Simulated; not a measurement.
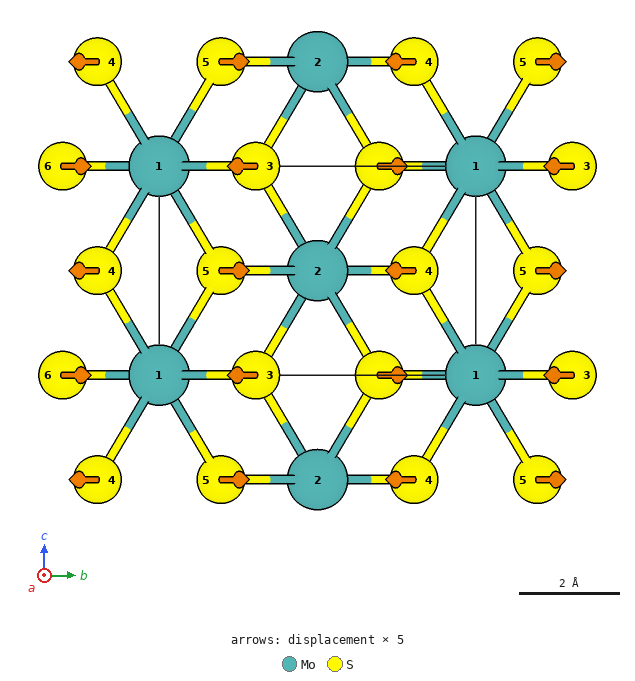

This is a relaxation of crystalline MoS2 (built on the rutile type). The starting structure is drawn; orange arrows show the displacements (the part carried along by the change of the cell is left out), magnified 5 times.

Style: ball-and-stick. Shown: the cell of the calculation, along the a axis.

These are results of DFT, PBEsol, plane waves, PAW, not measurements.

The input:
```yaml
crystal:
  lattice:
    - [6.36288982, 0.0, 0.0]
    - [0.0, 6.36288982, 0.0]
    - [0.0, 0.0, 4.1995072812]
  atoms:
    - { symbol: Mo, position: [0.0, 0.0, 0.0] }
    - { symbol: Mo, position: [0.5, 0.5, 0.5] }
    - { symbol: S, position: [0.305, 0.305, 0.0] }
    - { symbol: S, position: [0.195, 0.805, 0.5] }
    - { symbol: S, position: [0.805, 0.195, 0.5] }
    - { symbol: S, position: [0.695, 0.695, 0.0] }
kpoints:
  mp_grid: { grid: [4, 4, 6] }
hamiltonian:
  xc: pbesol
scf:
  occupations: { method: fermi_dirac, width: 0.03 }
relax:
  f_tol: 0.01
  cell: {}
  max_steps: 120
output:
  write_density: true
  write_potential: true
  elf: true
  volumetric_format: npy
```

Command:
```bash
dft run input.yaml --threads 2 --pin off --max-ram 2211MiB --backend cpu --events-out ev --progress --plain --runs-dir out
```

> Atoms of which element are displaced furthest, and by how much?

Sulfur: up to 0.17 Å, against 0.00 Å for molybdenum.

> What did the optimiser do to the structure, and how much energy did it gain?

The largest moves relative to the cell, 0.17 Å, are those of S3, S4, S5 and S6. S6 goes along [1 1 0]. Mo stays in place. The drawn cell changes as follows: a = b 6.363 → 5.823 Å (−8.5 %), c 4.200 → 3.166 Å (−24.6 %); the volume changes by −36.9 %. Some distances before and after: Mo1–S3 2.745 → 2.345 Å, Mo1–S4 2.736 → 2.376 Å. Among the angles between lasting bonds that change: Mo2–S3–Mo2 100.2° → 83.5°, S4–Mo1–S4 100.2° → 83.5°, S4–Mo1–S5 79.8° → 96.5°. The space group stays P4_2/mnm (No. 136). After 6 accepted moves (7 points after the start) the energy has fallen by 7.175 eV per cell of the calculation. The largest force component goes from 0.38 to 0.0015 eV/Å. The pressure goes from −22.41 to 0.01 GPa. The SCF was repeated once at an unchanged geometry on a basis and grid sized afresh for the cell, which shifted the energy by 2.6 meV per cell of the calculation at most. Cost: 64 s on 2 threads of Arm Neoverse N1, with other jobs on the host, peak memory 0.47 GiB.
